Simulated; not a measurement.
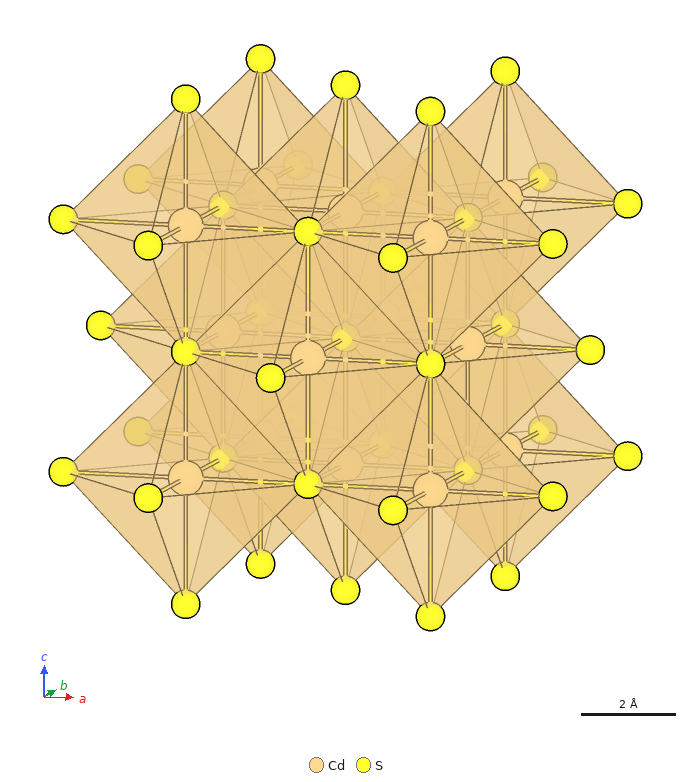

Figure 1. The structure (polyhedral view of the cell 4 times as large as that of the calculation, set on its symmetry axes, seen slightly off an axis; polyhedra are completed across the faces of the cell).

GW calculation, with input and output: CdS

CdS (2 atoms in the cell), computed with DFT, PBE, plane waves, PAW, no spin polarisation.

The structure was built on a prototype by a generator. The geometry comes from this level: r2SCAN. It belongs to a series of runs on one base structure; here: G0W0 settings.

## The input
```yaml
crystal:
  lattice:
    - [0.0, 2.7267765431, 2.7267765431]
    - [2.7267765431, 0.0, 2.7267765431]
    - [2.7267765431, 2.7267765431, 0.0]
  atoms:
    - { symbol: Cd, position: [0.0, 0.0, 0.0] }
    - { symbol: S, position: [0.5, 0.5, 0.5] }
kpoints:
  mp_grid: { grid: [4, 4, 4] }
hamiltonian:
  xc: pbe
scf:
  occupations: { method: fixed }
gw:
  n_empty_bands: 60
  ecut_chi: 80
  qp_bands: [v1, c1]
  qp_kpoints: band_edges
  screening: { model: godby_needs }
```

Hardware: 4 threads of an x86-64 CPU, shared host.

Launched with:
```bash
dft run input.yaml --threads 4 --pin off --max-ram 3686MiB --backend cpu --events-out ev --progress --plain --runs-dir out
```

## Log
```
Engine: dft, x86_64-unknown-linux-gnu
Pseudopotentials: kind: paw
Pseudopotential: Cd, paw, valence charge 20, recommended cutoff 420 eV (normal), Cd.paw
Pseudopotential: S, paw, valence charge 6, recommended cutoff 420 eV (normal), S.paw
Functional definition: PBE
  parameter kappa = 0.804
  parameter beta = 0.06672455060314922
  exchange = pbe_x(kappa = kappa, mu = beta*pi^2/3)
  correlation = pbe_c(beta = beta)
Crystal: 2 atoms, lattice volume = 40.549 Å³
Basis set: ecut = 420 eV, 821 PW (Γ)
Bands: 17, of which v1, the nominal top of the filled ones, is band 13 counted from 1 (12 counted from 0)
Symmetry: 48 space group operations
Space group: Fm-3m (ITA 225), of the structure as read, at distance tolerance 3.4e-5 Å
k-points: 8 of 64
Non-local potential: Cd, projectors of the file, l = 0: 3, l = 1: 2, l = 2: 2, l = 3: 1
Non-local potential: S, projectors of the file, l = 0: 2, l = 1: 2, l = 2: 2
PAW form: soft (Blöchl's): semilocal exchange-correlation on the pseudo side does not see the compensation charge
PAW one-centre angular grid: Cd, 590 points (default); XC on 64 Gauss nodes
PAW one-centre angular grid: S, 110 points (default); XC on 64 Gauss nodes
Initial density: superposition of atomic densities (neutral atoms: chi_scale 0, normalization atom), corrected by the library's trained network
Initial wavefunctions: pseudopotential atomic-orbital guess
Functional: x = pbe(κ = 0.804, μ = 0.2195149727645171), c = pbe(β = 0.06672455060314922)
SCF iter   1: F=—  HF=-9157.475423 eV  |F-HF|=—  |Δ(HF+E_count)|=         —  Δρ=3.05e-3  dr2=6.52e-3  ethr=1.77e-3  ⟨swp⟩=4.4  Hψ=571  notcnv=0  defer=12
preconditioner: auto → none  [insulator: Δε(μ)=0.277 eV  Ē_g=12.516 eV  n_scr=14 (ndim 8)  ℏωp=24.7 eV  f_vac=0.004  ε∞_Penn≈4.9]
SCF iter   2: F=—  HF=-9157.474328 eV  |F-HF|=—  |Δ(HF+E_count)|=   1.10e-3  Δρ=1.15e-3  dr2=4.61e-4  ethr=2.51e-5  ⟨swp⟩=2.4  Hψ=270  notcnv=0  defer=14
SCF iter   3: F=—  HF=-9157.474235 eV  |F-HF|=—  |Δ(HF+E_count)|=   9.30e-5  Δρ=3.75e-4  dr2=3.65e-5  ethr=1.77e-6  ⟨swp⟩=2.1  Hψ=223  notcnv=0  defer=13
SCF iter   4: F=—  HF=-9157.474251 eV  |F-HF|=—  |Δ(HF+E_count)|=   1.61e-5  Δρ=1.64e-4  dr2=6.37e-6  ethr=1.40e-7  ⟨swp⟩=2.1  Hψ=173  notcnv=0
iter 5 did not close the SCF: its close was put off for the readings that it lacked (scf_convergence_deferred on its scf_iter line)
SCF iter   5: F=-9157.474254 eV  HF=-9157.474254 eV  |F-HF|=4.90e-8  |Δ(HF+E_count)|=   2.91e-6  Δρ=1.55e-5  dr2=5.35e-8  ethr=2.45e-8  ⟨swp⟩=2.5  Hψ=218  notcnv=0
SCF iter   6: F=-9157.474254 eV  HF=-9157.474254 eV  |F-HF|=7.49e-10  |Δ(HF+E_count)|=   5.83e-8  Δρ=1.54e-6  dr2=1.16e-9  ethr=2.06e-10  ⟨swp⟩=3.1  Hψ=554  notcnv=0
SCF 1 converged in 6 iterations: F = -9157.474254 eV  dr2 = 1.16e-9
  greatest PAW one-centre occupation: 1.000 electrons in one spin orbital (limit 2), on the Cd atom at site 0 (counted from 0), in its partial waves of l = 0
NSCF: frozen V_eff on 8 k-points
G₀W₀ screening: q 1/8
G₀W₀ screening: q 2/8 (q-point 5)
G₀W₀ screening: q 3/8 (q-point 6)
G₀W₀ screening: q 4/8 (q-point 2)
G₀W₀ screening: q 5/8 (q-point 4)
G₀W₀ screening: q 6/8 (q-point 8)
G₀W₀ screening: q 7/8 (q-point 3)
G₀W₀ screening: q 8/8 (q-point 7)
G₀W₀ self-energy: k 1/6
G₀W₀ self-energy: k 2/6
G₀W₀ self-energy: k 3/6
G₀W₀ self-energy: k 4/6
G₀W₀ self-energy: k 5/6
G₀W₀ self-energy: k 6/6
NSCF: frozen V_eff on 1 k-points
SCF converged after 6 iterations
Free energy (F): -9157.474254 eV
Harris-Foulkes:  -9157.474254 eV  (|F-HF|=7.49e-10)
Internal energy: -9157.474254 eV  (E = F + TS)
E sigma→0 (E₀):  -9157.474254 eV
Fermi energy:    9.898215 eV
--- Per-component energies (eV) ---
  E_band       = -436.215151
  E_kinetic    = 612.086977
  E_local      = -3524.065646  (includes V_loc(G=0)·N_el)
  E_nonlocal   = 63.141126
  E_hartree    = 1634.286356
  E_xc         = -273.789987
  E_vxc        = -309.026516  (∫ρ·V_xc dr)
  E_paw        = -4684.756399  (= ΣΔE_a)
  E_vpaw       = -546.923574  (= ΣTr[D̂ρ^β])
  E_aug_tail   = 0.000015  (compensation charges beyond the density's cutoff)
  E_ewald      = -2984.376697
  E_smearing   = -0.000000  (= −TS)
  E_closure    = 0.000000  (closes the sum)
  Σ components = -9157.474254   (vs F -9157.474254, Δ=0.00e0)
--- Band table (eV; the first three rows and the last of 8) ---
  k-point 0: bands = ["-91.7564", "-52.8322", "-52.8322", "-52.8322", "-2.9610", "2.1992", "2.1992", "2.1992", "2.2009", "2.2009", "9.1222", "9.1222", "9.1222", "10.8402", "19.0494", "19.0494", "19.0494"]
  k-point 1: bands = ["-91.7564", "-52.8331", "-52.8324", "-52.8324", "-2.4562", "2.0400", "2.0400", "2.1266", "2.3030", "2.3030", "6.4641", "9.4820", "9.4820", "13.2435", "16.7016", "17.3177", "17.3177"]
  k-point 2: bands = ["-91.7563", "-52.8339", "-52.8325", "-52.8325", "-1.7941", "1.8895", "1.8895", "1.9335", "2.4098", "2.4098", "4.9817", "9.8982", "9.8982", "13.3600", "15.7343", "15.7343", "16.7888"]
  k-point 7: bands = ["-91.7563", "-52.8334", "-52.8334", "-52.8329", "-1.8875", "2.0576", "2.2008", "2.2008", "2.4771", "2.9981", "6.6360", "6.6360", "6.9859", "13.3250", "16.6035", "17.5116", "17.5116"]
--- G₀W₀: ω_p = 29.7341 eV, 64 q-points, 60 empty bands' worth ---
  eigenvalues of the whole cell's RPA ε∞ on this k-mesh (on a slab, of 1 + 4πα/V) = 14.0119, 14.0119, 14.0119; static W/v taken at q = 0 is 0.071368
  GN-PPA: 129726/286645 pairs with Re ω̃² < 0 across q-mesh
  gw.qp_kpoints: band_edges: 6 of 8 stored k-points solved, in 1 pass; an edge of the gap read off the rows below is read off those points alone
    valence top: of the k-points left out ik 3 came nearest to being solved in a further pass, in band 13 (counted from 1, as in the quasiparticle table): it holds the edge there only if its correction is more favourable than any solved in that band by at least 1.437 eV; those differ by 0.221 eV
    conduction bottom: of the k-points left out ik 3 came nearest to being solved in a further pass, in band 14 (counted from 1, as in the quasiparticle table): it holds the edge there only if its correction is more favourable than any solved in that band by at least 2.609 eV; those differ by 0.297 eV
    ik  band        ε_KS         Σx   Σc(E_QP)       V_xc       Z   E_QP_lin       E_QP  E_QP is
     0    13      9.1222   -18.1526     2.5604   -15.2548  0.7842     8.7841     8.7848  root
     0    14     10.8402   -10.3219    -3.8106   -14.5259  0.8111    11.2343    11.2335  root
     1    13      9.4820   -19.4071     2.5421   -16.5556  0.7870     9.1719     9.1727  root
     1    14     13.2435    -9.7788    -4.0459   -14.2218  0.8064    13.6416    13.6407  root
     2    13      9.8982   -20.8243     2.5639   -17.9823  0.7898     9.6197     9.6201  root
     2    14     13.3600    -6.5342    -4.1319   -10.7979  0.8180    13.4919    13.4918  root
     4    13      8.6637   -18.9192     2.7004   -15.8094  0.7872     8.2530     8.2545  root
     4    14     12.5108    -9.3106    -3.9891   -13.7281  0.8097    12.9401    12.9392  root
     5    13      9.7493   -20.4372     2.5355   -17.6052  0.7901     9.4525     9.4529  root
     5    14     14.2989    -7.8423    -4.4152   -12.6376  0.8048    14.6767    14.6790  root
     6    13      7.7136   -17.4464     2.8610   -14.0858  0.8094     7.1961     7.2139  root
     6    14     10.1143    -9.3854    -3.6381   -13.3943  0.8154    10.4858    10.4852  root
```

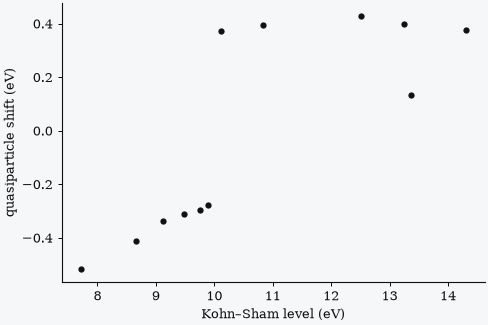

Figure 2. Quasiparticle corrections (linearised) against the Kohn–Sham levels, for the bands and k-points computed. On this mesh the gap goes from 0.22 to 0.87 eV.

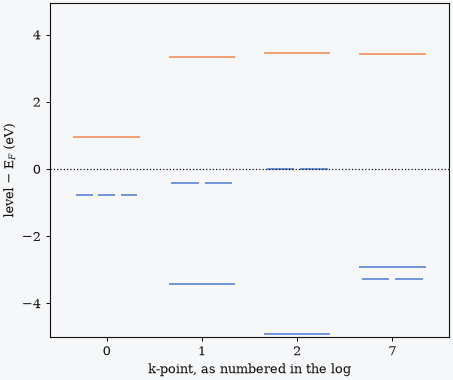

Figure 3. Kohn–Sham levels near the Fermi level (dotted) at the few k-points that the log prints; levels within 0.02 eV of each other stand side by side. Among these points the highest filled and lowest empty levels are 0.94 eV apart; the gap on the full mesh, 0.22 eV, has an edge at a point that isn't printed.

## Results in brief

- outcome: converged
- space group (tolerance 0.01 Å): Fm-3m (225)
- electrons treated: 26
- free energy: −9157.4743 eV
- Fermi energy: 9.898 eV
- gap on the k-point mesh: 0.22 eV
- quasiparticle gap on the mesh: 0.87 eV
- wall time: 3.9 s (CPU time 11 s)
- peak memory: 0.33 GiB

## Remarks

Settings noted for this run: G0W0 settings. The GW levels are not extrapolated in basis or mesh. The k-point mesh may be coarse for a cell of this size, so the results may not be converged.
